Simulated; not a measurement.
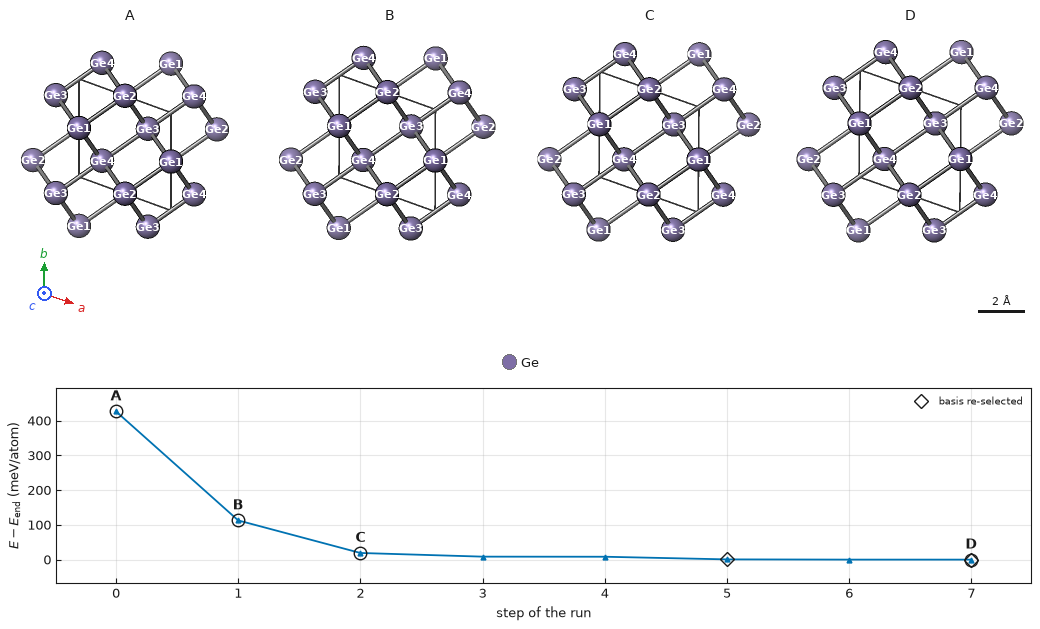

Frames of a relaxation of a crystal of Ge (a generated structure, set up in Cmmm) (coarse preliminary run), marked on the history of the run. The picture is a ball-and-stick view of the cell of the calculation, seen along the c axis.

All numbers below come from an electronic-structure code, DFT PBE, scalar-relativistic, plane waves, PAW. Set-up: plane-wave cutoff 420 eV; k-point mesh 4 × 4 × 6; occupations gaussian; smearing width 0.1 eV; no spin polarisation; cell and atoms relaxed; force threshold 0.04 eV/Å; at most 70 steps.

Describe the path.

Over 5 accepted moves (7 points after the start) the energy falls by 427 meV per atom. Largest force component: 0.088 eV/Å at the start, 0.0047 eV/Å at the end. Pressure: 36.25 GPa at the start and 0.13 GPa at the end. The SCF was repeated twice at an unchanged geometry on a basis and grid sized afresh for the cell, which shifted the energy by 7.6 meV per atom at most. The atoms keep their places relative to the cell (all moves are under 0.005 Å). Cell: a = b 4.286 → 4.680 Å (+9.2 %), c 3.501 → 3.855 Å (+10.1 %), γ 110.1° → 108.8°. Volume +32.3 %. Among the contacts that change: Ge3–Ge4 2.445 → 2.719 Å, Ge1–Ge2 2.456 → 2.724 Å, Ge3–Ge4 (another image) 2.468 → 2.729 Å, Ge1–Ge3 2.479 → 2.708 Å. The space group stays Cmmm (No. 65). Energy changes below include the shifts from bases selected anew. From step 0 to 1: volume +13.6 %, energy −314 meV per atom. From step 1 to 2: volume +10.0 %, energy −93.7 meV per atom. From step 2 to 7: volume +5.9 %, energy −19.1 meV per atom.

```csv
step,"E − E(0), meV/atom","largest force component, eV/Å","pressure, GPa","volume, Å³/atom",note
0,0.00,0.0885,36.25,15.099,
1,-313.71,0.0411,14.52,17.153,
2,-407.40,0.0195,3.78,18.860,
3,-417.97,0.0067,-0.53,19.898,
4,-418.24,0.0072,0.02,19.766,
5,-425.86,0.0071,0.86,19.766,"same geometry, new basis"
6,-426.50,0.0047,0.14,19.979,
7,-426.53,0.0047,0.13,19.979,"same geometry, new basis"
```

Timing: the PBE cell relaxation behind this (4 atoms in its input) needed 29 s on one thread of Arm Neoverse V2, with a peak memory of 0.34 GiB. The command was `dft run input.yaml --threads 1 --pin off --max-ram 2560MiB --backend cpu --events-out ev --progress --plain --runs-dir out`. The host was shared, and the program was a development build.
